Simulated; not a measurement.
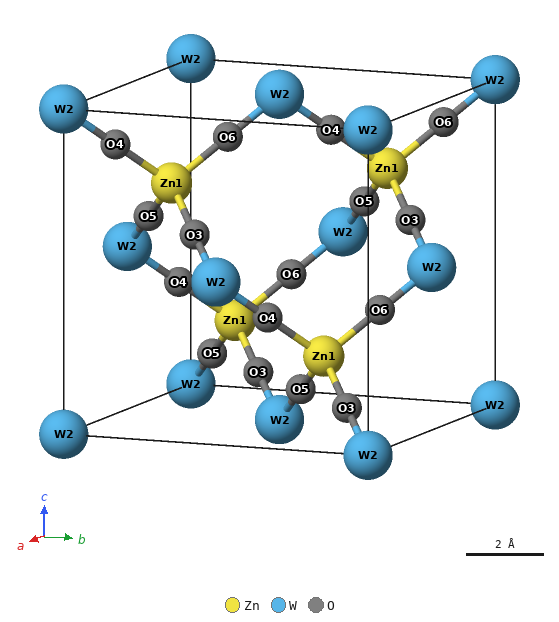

**Figure 1.** The structure (ball-and-stick view of the cell 4 times as large as that of the calculation, set on its symmetry axes, seen slightly off an axis; atoms are numbered from 1 in the order of the input).

# Two runs on ZnWO₄

System: ZnWO₄ (F-43m, 6 atoms in the cell).
Method of the first run: DFT PBE, scalar-relativistic, plane waves, PAW, no spin polarisation.

The structure was made by a generator, so it may or may not be a known phase. Text and figures count atoms from 1; the logs count them from 0 in places.

## Input file, the first run
```yaml
crystal:
  lattice:
    - [0.0, 4.2977840095, 4.2977840095]
    - [4.2977840095, 0.0, 4.2977840095]
    - [4.2977840095, 4.2977840095, 0.0]
  atoms:
    - { symbol: Zn, position: [0.75, 0.75, 0.75] }
    - { symbol: W, position: [0.0, 0.0, 0.0] }
    - { symbol: O, position: [0.3592851776, 0.8802382741, 0.8802382741] }
    - { symbol: O, position: [0.8802382741, 0.8802382741, 0.8802382741] }
    - { symbol: O, position: [0.8802382741, 0.8802382741, 0.3592851776] }
    - { symbol: O, position: [0.8802382741, 0.3592851776, 0.8802382741] }
basis:
  ecutwfc: 420
kpoints:
  mp_grid: { grid: [6, 6, 6] }
  band_path:
    path:
      - [[0.0, 0.0, 0.0], [-0.5, -0.5, 0.0], [-0.375, -0.375, 0.25]]
      - [[-0.375, 0.0, 0.375], [0.0, 0.0, 0.0], [0.0, 0.0, 0.5], [-0.5, -0.25, 0.25], [-0.5, -0.5, 0.0]]
    npoints: 14
hamiltonian:
  xc: pbe
scf:
  occupations: { method: gaussian, width: 0.02 }
  n_extra_bands: 15
output:
  forces: true
  stress: true
  eigenvalues: true
  populations: true
  dos: { projected: true, de: 0.02, nscf_kmesh: { grid: [9, 9, 9] } }
  bader: true
  write_density: true
  write_potential: true
  elf: true
  volumetric_format: npy
```

Launched with:
```bash
dft run input.yaml --threads 1 --pin off --max-ram 2560MiB --backend cpu --events-out ev --progress --plain --runs-dir out
```

Hardware: 1 thread of Intel Xeon (Granite Rapids), 128 GiB of memory available, shared host.

## Output, shortened to warnings, some set-up lines, iterations and results (the first run)
```
WARN: The output density's exchange-correlation potential varies sharply where the density is thin. Do not read a vacuum level from v_tot or v_xc, or from such a field of the output density. On a cell that repeats whose density bears no net charge and no dipole along the vacuum's axis use v_es (v_loc + v_h of the components); under efield.dipole_correction with no amplitude use v_es + v_field, …
Basis set: ecut = 420 eV, 3119 PW (Γ), exchange–correlation on 90×90×90 points (8 copies of the dense FFT grid, shifted against one another)
Symmetry: 24 space group operations
k-points: 16 of 216 (time reversal used)
Initial density: superposition of atomic densities (neutral atoms: chi_scale 0, normalization atom), corrected by the library's trained network
[...]
SCF iter   1: F=—  HF=-15975.499694 eV  |F-HF|=—  |Δ(HF+E_count)|=         —  Δρ=2.94e-3  dr2=3.75e-2  ethr=1.77e-3  ⟨swp⟩=6.2  Hψ=2981  notcnv=0  defer=14
SCF iter   2: F=—  HF=-15975.493556 eV  |F-HF|=—  |Δ(HF+E_count)|=   6.14e-3  Δρ=1.98e-3  dr2=5.27e-3  ethr=7.49e-5  ⟨swp⟩=2.8  Hψ=1027  notcnv=0  defer=126
SCF iter   3: F=—  HF=-15975.493341 eV  |F-HF|=—  |Δ(HF+E_count)|=   2.15e-4  Δρ=8.86e-4  dr2=1.89e-3  ethr=1.05e-5  ⟨swp⟩=2.4  Hψ=911  notcnv=0  defer=126
SCF iter   4: F=—  HF=-15975.492815 eV  |F-HF|=—  |Δ(HF+E_count)|=   5.26e-4  Δρ=3.83e-4  dr2=2.40e-4  ethr=3.78e-6  ⟨swp⟩=2.0  Hψ=898  notcnv=0  defer=126
SCF iter   5: F=—  HF=-15975.492797 eV  |F-HF|=—  |Δ(HF+E_count)|=   1.85e-5  Δρ=1.61e-4  dr2=2.81e-5  ethr=4.80e-7  ⟨swp⟩=2.0  Hψ=875  notcnv=0  defer=126
SCF iter   6: F=—  HF=-15975.492944 eV  |F-HF|=—  |Δ(HF+E_count)|=   1.47e-4  Δρ=4.99e-5  dr2=2.99e-6  ethr=5.61e-8  ⟨swp⟩=2.0  Hψ=799  notcnv=0  defer=126
SCF iter   7: F=—  HF=-15975.492944 eV  |F-HF|=—  |Δ(HF+E_count)|=   8.39e-7  Δρ=1.30e-5  dr2=2.01e-7  ethr=5.99e-9  ⟨swp⟩=2.2  Hψ=773  notcnv=0  defer=126
SCF iter   8: F=-15975.492945 eV  HF=-15975.492945 eV  |F-HF|=2.74e-9  |Δ(HF+E_count)|=   1.45e-7  Δρ=1.82e-6  dr2=4.71e-9  ethr=2.00e-10  ⟨swp⟩=14.5  Hψ=4743  notcnv=0
SCF 1 converged in 8 iterations: F = -15975.492945 eV  dr2 = 4.71e-9
NSCF: frozen V_eff on 86 k-points
NSCF: frozen V_eff on 35 k-points
WARN: The output density's exchange-correlation potential varies sharply where the density is thin. Do not read a vacuum level from v_tot or v_xc, or from such a field of the output density. On a cell that repeats whose density bears no net charge and no dipole along the vacuum's axis use v_es …
SCF converged after 8 iterations
Free energy (F): -15975.492945 eV
Harris-Foulkes:  -15975.492945 eV  (|F-HF|=2.74e-9)
Internal energy: -15975.492945 eV  (E = F + TS)
E sigma→0 (E₀):  -15975.492945 eV
Fermi energy:    1.451517 eV
--- Per-component energies (eV) ---
  E_band       = -631.973726
  E_kinetic    = 1272.236271
[...]
```

For the second run the input was changed thus:
```diff
+  hubbard: { sites: [{ species: W, l: d, u_eff: 6.2 }] }
```

What does this change do to the results?

The total energies belong to different models, so their difference says nothing on which is more stable or more accurate. The gap on the mesh goes from 5.06 to 4.96 eV. The pressure goes from −0.01 to 0.28 GPa. The largest force goes from 0.001 to 0.118 eV/Å. The SCF takes 10 iterations against 8. The two runs start from different initial densities, which also moves the count.

## Output, shortened to warnings, some set-up lines, iterations and results (the second run)
```
WARN: The output density's exchange-correlation potential varies sharply where the density is thin. Do not read a vacuum level from v_tot or v_xc, or from such a field of the output density. On a cell that repeats whose density bears no net charge and no dipole along the vacuum's axis use v_es (v_loc + v_h of the components); under efield.dipole_correction with no amplitude use v_es + v_field, …
Basis set: ecut = 420 eV, 3119 PW (Γ), exchange–correlation on 90×90×90 points (8 copies of the dense FFT grid, shifted against one another)
Symmetry: 24 space group operations
k-points: 16 of 216 (time reversal used)
Initial density: superposition of atomic densities (chi_scale 0.1, normalization cell, long waves of neutral atoms under a Hubbard term (reshape's long-wave potential 0.04 eV rms, cloud 2.28 Å wide))
[...]
SCF iter   1: F=—  HF=-15972.223509 eV  |F-HF|=—  |Δ(HF+E_count)|=         —  Δρ=9.48e-2  dr2=1.56e1  ethr=3.10e-3  ⟨swp⟩=6.0  Hψ=2858  notcnv=0  defer=13
SCF iter   2: F=—  HF=-15968.997007 eV  |F-HF|=—  |Δ(HF+E_count)|=    3.23e0  Δρ=5.07e-2  dr2=3.12e0  ethr=3.10e-3  ⟨swp⟩=3.0  Hψ=1368  notcnv=0  defer=132
SCF iter   3: F=—  HF=-15968.349625 eV  |F-HF|=—  |Δ(HF+E_count)|=   6.47e-1  Δρ=1.81e-2  dr2=4.42e-1  ethr=3.10e-3  ⟨swp⟩=3.0  Hψ=1203  notcnv=0  defer=125
SCF iter   4: F=—  HF=-15968.259404 eV  |F-HF|=—  |Δ(HF+E_count)|=   9.02e-2  Δρ=5.39e-3  dr2=5.09e-2  ethr=8.84e-4  ⟨swp⟩=2.0  Hψ=1154  notcnv=0  defer=126
SCF iter   5: F=—  HF=-15968.253249 eV  |F-HF|=—  |Δ(HF+E_count)|=   6.15e-3  Δρ=3.16e-3  dr2=1.26e-2  ethr=1.02e-4  ⟨swp⟩=2.0  Hψ=900  notcnv=0  defer=126
SCF iter   6: F=—  HF=-15968.255226 eV  |F-HF|=—  |Δ(HF+E_count)|=   1.98e-3  Δρ=2.30e-3  dr2=1.04e-2  ethr=2.52e-5  ⟨swp⟩=3.0  Hψ=1229  notcnv=0  defer=126
SCF iter   7: F=—  HF=-15968.252879 eV  |F-HF|=—  |Δ(HF+E_count)|=   2.35e-3  Δρ=1.18e-3  dr2=3.05e-3  ethr=2.09e-5  ⟨swp⟩=2.9  Hψ=874  notcnv=0  defer=126
SCF iter   8: F=—  HF=-15968.252086 eV  |F-HF|=—  |Δ(HF+E_count)|=   7.92e-4  Δρ=1.27e-4  dr2=3.98e-5  ethr=6.10e-6  ⟨swp⟩=2.0  Hψ=900  notcnv=0  defer=126
SCF iter   9: F=—  HF=-15968.252133 eV  |F-HF|=—  |Δ(HF+E_count)|=   4.65e-5  Δρ=4.09e-5  dr2=3.57e-6  ethr=7.96e-8  ⟨swp⟩=2.0  Hψ=856  notcnv=0  defer=126
SCF iter  10: F=-15968.252130 eV  HF=-15968.252130 eV  |F-HF|=5.74e-8  |Δ(HF+E_count)|=   2.51e-6  Δρ=4.57e-6  dr2=3.15e-8  ethr=2.00e-10  ⟨swp⟩=15.1  Hψ=5505  notcnv=0
SCF 1 converged in 10 iterations: F = -15968.252130 eV  dr2 = 3.15e-8
NSCF: frozen V_eff on 86 k-points
NSCF: frozen V_eff on 35 k-points
WARN: The output density's exchange-correlation potential varies sharply where the density is thin. Do not read a vacuum level from v_tot or v_xc, or from such a field of the output density. On a cell that repeats whose density bears no net charge and no dipole along the vacuum's axis use v_es …
SCF converged after 10 iterations
Free energy (F): -15968.252130 eV
Harris-Foulkes:  -15968.252130 eV  (|F-HF|=5.74e-8)
Internal energy: -15968.252130 eV  (E = F + TS)
E sigma→0 (E₀):  -15968.252130 eV
Fermi energy:    1.505989 eV
--- Per-component energies (eV) ---
  E_band       = -630.668584
  E_kinetic    = 1272.234640
[...]
```

## The two runs side by side

| quantity | the first run | the second run |
| --- | --- | --- |
| outcome | converged | converged |
| free energy per atom (eV) | −2662.5822 | −2661.3754 |
| gap on the mesh (eV) | 5.06 | 4.96 |
| pressure (GPa) | −0.01 | 0.28 |
| largest force (eV/Å) | 0.001 | 0.118 |
| SCF iterations | 8 | 10 |
| irreducible k-points | 16 | 16 |
| plane waves at Γ | 3119 | 3119 |
| wall time (shared host) | 66 s | 70 s |

For both runs: Warnings: the exchange-correlation potential is rough where the density is thin. Spin–orbit coupling is left out, which matters for W.
